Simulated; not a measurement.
## MoTe2: single-point calculation

The run: single-point calculation of MoTe2 (slab, 3 atoms in the cell). Method and program: DFT PBE+D3(BJ), scalar-relativistic, plane waves, PAW, PAW set soft_1, no spin polarisation.

Figures and captions count atoms from 1; the log counts them from 0 in places.

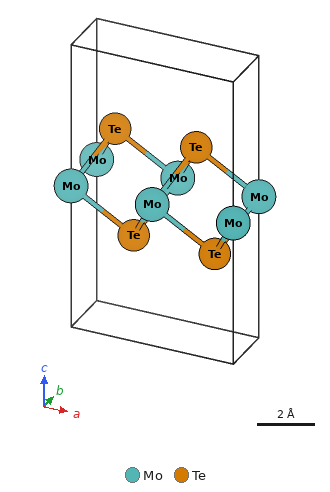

Figure 1. The input geometry (ball-and-stick view of the 2 × 1 repeat of the cell, with the vacuum cut short, seen slightly off an axis). Near neighbours in the crystal (not all of them lie inside the picture): Mo has 6 Te at 2.84 Å; Te has 3 Mo at 2.84 Å.

### Results in brief

- outcome: converged
- electrons treated: 46
- free energy: −18916.8784 eV
- vacuum level above the Fermi level, top face: 4.72 eV
- vacuum level above the Fermi level, bottom face: 4.72 eV
- Fermi energy: −4.717 eV
- gap on the k-point mesh: 0.10 eV
- work function (upper face): 4.72 eV
- largest force (length of the vector): 0.528 eV/Å
- hardware: 2 threads of Intel Xeon (Granite Rapids), 32 GiB of memory available, shared host
- wall time: 2.1 s (CPU time 4 s)
- peak memory: 0.68 GiB

### Input
```yaml
crystal:
  lattice:
    - [3.97044384, 0.0, 0.0]
    - [-1.98522192, 3.4385052297, 0.0]
    - [0.0, 0.0, 32.0]
  atoms:
    - { symbol: Mo, position: [0.0, 0.0, 0.5] }
    - { symbol: Te, position: [0.3333333333, 0.6666666667, 0.5526183728] }
    - { symbol: Te, position: [0.6666666667, 0.3333333333, 0.4473816272] }
  periodic: [true, true, false]
basis:
  ecutwfc: 420
kpoints:
  mp_grid: { grid: [6, 6, 1] }
hamiltonian:
  xc: pbe
  pseudopotentials: { kind: paw, paw: { folder: soft_1 } }
  dispersion: d3bj
scf:
  occupations: { method: gaussian, width: 0.1 }
output:
  forces: true
  stress: true
  eigenvalues: true
```

Launch command:
```bash
dft run input.yaml --threads 2 --pin off --max-ram 6144MiB --backend cpu --events-out ev --progress --plain --runs-dir out
```

### The program's output
```
Engine: dft, x86_64-unknown-linux-gnu
Pseudopotentials: kind: paw
Pseudopotential: Mo, paw, valence charge 14, recommended cutoff 420 eV (normal), [file]
Pseudopotential: Te, paw, valence charge 16, recommended cutoff 420 eV (normal), [file]
Functional definition: PBE
  parameter kappa = 0.804
  parameter beta = 0.06672455060314922
  exchange = pbe_x(kappa = kappa, mu = beta*pi^2/3)
  correlation = pbe_c(beta = beta)
Crystal: 3 atoms, lattice volume = 436.877 Å³
Basis set: ecut = 420 eV, 8615 PW (Γ), exchange–correlation on 54×54×432 points (8 copies of the dense FFT grid, shifted against one another)
Bands: 28, of which v1, the nominal top of the filled ones, is band 23 counted from 1 (22 counted from 0)
Symmetry: 12 space group operations
Space group: P-3m1 (ITA 164), of the structure as read, at distance tolerance 7.6e-5 Å
k-points: 7 of 36
Non-local potential: Mo, projectors of the file, l = 0: 3, l = 1: 2, l = 2: 2, l = 3: 1
Non-local potential: Te, projectors of the file, l = 0: 2, l = 1: 2, l = 2: 2, l = 3: 1
PAW form: soft (Blöchl's): semilocal exchange-correlation on the pseudo side does not see the compensation charge
PAW one-centre angular grid: Mo, 590 points (default); XC on 64 Gauss nodes
PAW one-centre angular grid: Te, 590 points (default); XC on 64 Gauss nodes
Initial density: superposition of atomic densities (neutral atoms: chi_scale 0, normalization atom)
Initial wavefunctions: pseudopotential atomic-orbital guess
Functional: x = pbe(κ = 0.804, μ = 0.2195149727645171), c = pbe(β = 0.06672455060314922)
SCF iter   1: F=—  HF=-18917.844075 eV  |F-HF|=—  |Δ(HF+E_count)|=         —  Δρ=2.69e-2  dr2=5.84e0  ethr=3.10e-3  ⟨swp⟩=13.1  Hψ=1249  notcnv=0
preconditioner: auto → LDOS  [metal: Δε(μ)=0.090 eV  Ē_g=6.852 eV  σ=0.100 eV  W_gap=0.47  n_scr=48 (ndim 8)  ℏωp=7.5 eV  f_vac=0.761  D(μ)=0.94/eV (n_scr^D=6)  β→1.0]
SCF iter   2: F=—  HF=-18918.410964 eV  |F-HF|=—  |Δ(HF+E_count)|=   5.67e-1  Δρ=4.25e-2  dr2=1.82e1  ethr=3.10e-3  ⟨swp⟩=4.4  Hψ=554  notcnv=0  defer=3  recentre
SCF iter   3: F=—  HF=-18917.032602 eV  |F-HF|=—  |Δ(HF+E_count)|=    1.38e0  Δρ=1.21e-2  dr2=1.21e0  ethr=3.10e-3  ⟨swp⟩=4.0  Hψ=527  notcnv=0  defer=4
SCF iter   4: F=—  HF=-18916.884073 eV  |F-HF|=—  |Δ(HF+E_count)|=   1.49e-1  Δρ=2.46e-3  dr2=4.40e-2  ethr=2.63e-3  ⟨swp⟩=3.0  Hψ=356  notcnv=0  defer=2
SCF iter   5: F=—  HF=-18916.878139 eV  |F-HF|=—  |Δ(HF+E_count)|=   5.93e-3  Δρ=5.62e-4  dr2=3.34e-3  ethr=9.56e-5  ⟨swp⟩=3.1  Hψ=324  notcnv=0  defer=1
SCF iter   6: F=—  HF=-18916.878252 eV  |F-HF|=—  |Δ(HF+E_count)|=   1.13e-4  Δρ=2.07e-4  dr2=1.61e-4  ethr=7.26e-6  ⟨swp⟩=3.0  Hψ=300  notcnv=0  defer=1
SCF iter   7: F=—  HF=-18916.878268 eV  |F-HF|=—  |Δ(HF+E_count)|=   1.54e-5  Δρ=1.00e-4  dr2=2.74e-5  ethr=3.49e-7  ⟨swp⟩=4.1  Hψ=481  notcnv=0  defer=1
SCF iter   8: F=—  HF=-18916.878381 eV  |F-HF|=—  |Δ(HF+E_count)|=   1.13e-4  Δρ=3.62e-5  dr2=1.01e-5  ethr=5.95e-8  ⟨swp⟩=2.6  Hψ=323  notcnv=0  defer=1
SCF iter   9: F=—  HF=-18916.878381 eV  |F-HF|=—  |Δ(HF+E_count)|=   5.98e-7  Δρ=5.89e-6  dr2=1.04e-7  ethr=2.17e-10  ⟨swp⟩=13.7  Hψ=1321  notcnv=0
SCF iter  10: F=-18916.878382 eV  HF=-18916.878381 eV  |F-HF|=7.33e-8  |Δ(HF+E_count)|=   3.85e-7  Δρ=2.00e-6  dr2=2.18e-8  ethr=2.17e-10  ⟨swp⟩=7.6  Hψ=742  notcnv=0
SCF 1 converged in 10 iterations: F = -18916.878382 eV  dr2 = 2.18e-8
  greatest PAW one-centre occupation: 0.999 electrons in one spin orbital (limit 2), on the Mo atom at site 0 (counted from 0), in its partial waves of l = 0
```

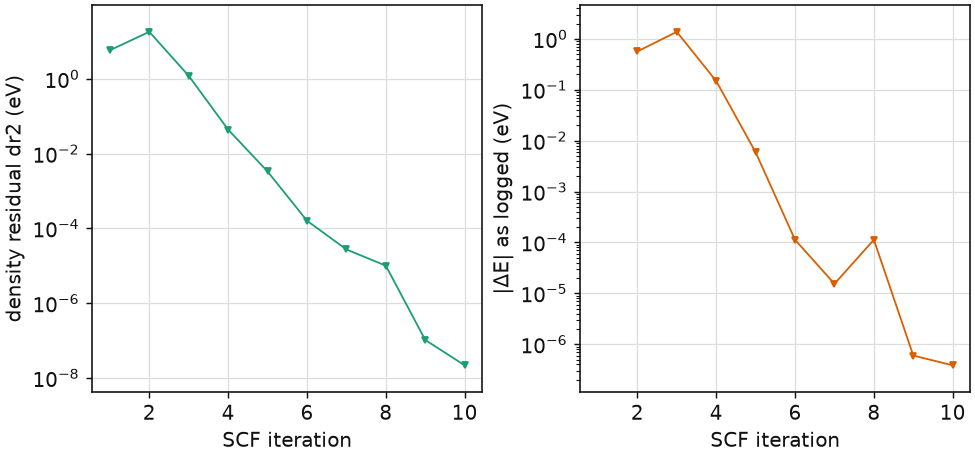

Figure 2. Convergence of the self-consistent field: density residual dr2 and size of the energy change against the SCF iteration. The residual comes down, with one marked jump up, by a factor of about 3, at step 2.

```
SCF converged after 10 iterations
Free energy (F): -18916.878382 eV
Harris-Foulkes:  -18916.878381 eV  (|F-HF|=7.33e-8)
Internal energy: -18916.869871 eV  (E = F + TS)
E sigma→0 (E₀):  -18916.874126 eV
Entropy (-TS):   -0.008511 eV (-2.837 meV/atom)
Fermi energy:    -4.717223 eV
--- Per-component energies (eV) ---
  E_band       = -1363.273899
  E_kinetic    = 757.685230
  E_local      = -92456.173801  (includes V_loc(G=0)·N_el)
  E_nonlocal   = 281.663693
  E_hartree    = 45711.398300
  E_xc         = -416.266221
  E_vxc        = -416.975068  (∫ρ·V_xc dr)
  E_paw        = -12554.854232  (= ΣΔE_a)
  E_vpaw       = -952.270141  (= ΣTr[D̂ρ^β])
  E_aug_tail   = 0.000224  (compensation charges beyond the density's cutoff)
  E_ewald      = 39760.779531
  E_disp       = -1.102594  (pairwise vdW)
  E_smearing   = -0.008511  (= −TS)
  E_closure    = 0.000000  (closes the sum)
  Σ components = -18916.878382   (vs F -18916.878382, Δ=0.00e0)
--- Forces (eV/Å), atoms counted from 1 ---
  atom   1  Mo    -0.00000000     0.00000000     0.00000000
  atom   2  Te     0.00000000    -0.00000000    -0.52814049
  atom   3  Te     0.00000000     0.00000000     0.52814049
  max |Σ_I F_I| component: 5.78e-19 eV/Å
--- 2D stress c σ (N/m, compression-positive) ---
       -7.883242       0.000000       0.000000
        0.000000      -7.883242       0.000000
        0.000000       0.000000       0.000000
  P = ½ c Tr σ = -7.8832 N/m
--- Band table (eV; the first three rows and the last of 7) ---
  k-point 0: bands = ["-66.0518", "-41.4734", "-41.4734", "-41.4633", "-41.4633", "-41.4124", "-41.4124", "-41.4080", "-41.4080", "-41.3819", "-41.3817", "-40.1490", "-40.1490", "-39.9511", "-16.6282", "-15.7227", "-9.0016", "-7.4937", "-7.4937", "-5.9916", "-5.3786", "-5.3786", "-4.7904", "-4.4360", "-4.4360", "-1.7641", "-1.7641", "-0.8149"]
  k-point 1: bands = ["-66.0515", "-41.4713", "-41.4707", "-41.4651", "-41.4621", "-41.4143", "-41.4133", "-41.4085", "-41.4073", "-41.3812", "-41.3810", "-40.1605", "-40.1507", "-39.9458", "-16.3840", "-15.6305", "-8.7031", "-7.9972", "-7.3958", "-6.5712", "-5.8574", "-5.6219", "-5.1925", "-4.1284", "-4.1201", "-2.7978", "-2.0318", "-0.2747"]
  k-point 2: bands = ["-66.0508", "-41.4692", "-41.4670", "-41.4654", "-41.4599", "-41.4177", "-41.4156", "-41.4086", "-41.4067", "-41.3801", "-41.3795", "-40.1836", "-40.1541", "-39.9350", "-15.8047", "-15.4320", "-8.7940", "-8.3069", "-7.7651", "-7.3610", "-6.1799", "-6.0738", "-5.4710", "-4.3482", "-4.0806", "-2.4429", "-2.0422", "-0.2835"]
  k-point 6: bands = ["-66.0503", "-41.4701", "-41.4622", "-41.4622", "-41.4604", "-41.4160", "-41.4160", "-41.4127", "-41.4084", "-41.3788", "-41.3788", "-40.1786", "-40.1786", "-39.9272", "-15.2691", "-15.2691", "-8.6596", "-8.4762", "-8.4762", "-7.1945", "-7.1552", "-7.1552", "-4.7700", "-4.3115", "-4.3115", "-2.5935", "-2.5935", "0.2829"]
```

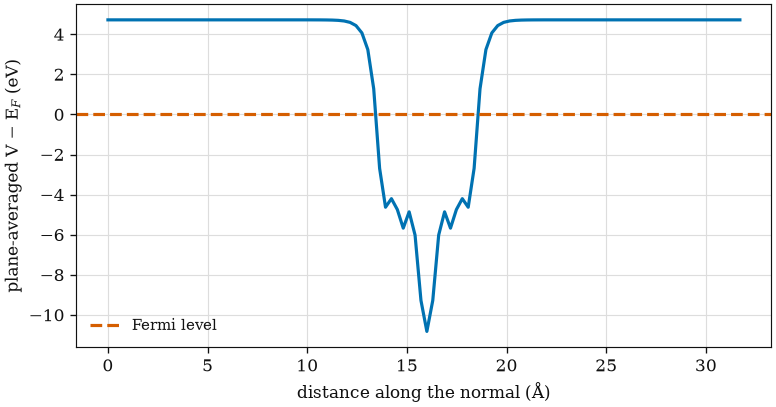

Figure 3. Plane average of the electrostatic potential energy of an electron across the cell, from the Fermi level. The vacuum level lies 4.72 eV above the Fermi level.

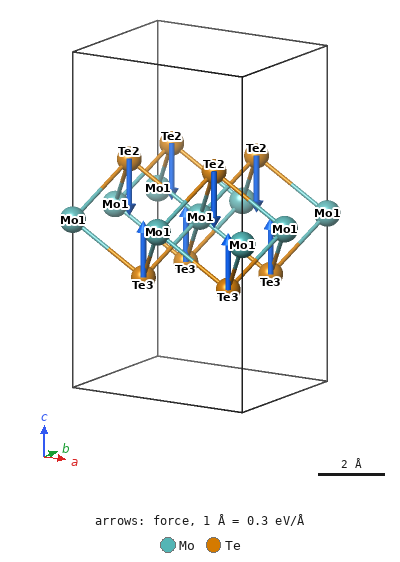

Figure 4. Forces on the atoms as blue arrows (ball-and-stick view of the 2 × 2 repeat of the cell, with the vacuum cut short, seen slightly off an axis; atoms are numbered from 1 in the order of the input). The largest act on Te2, Te3 (0.53 eV/Å). The geometry is not a stationary point of this energy.
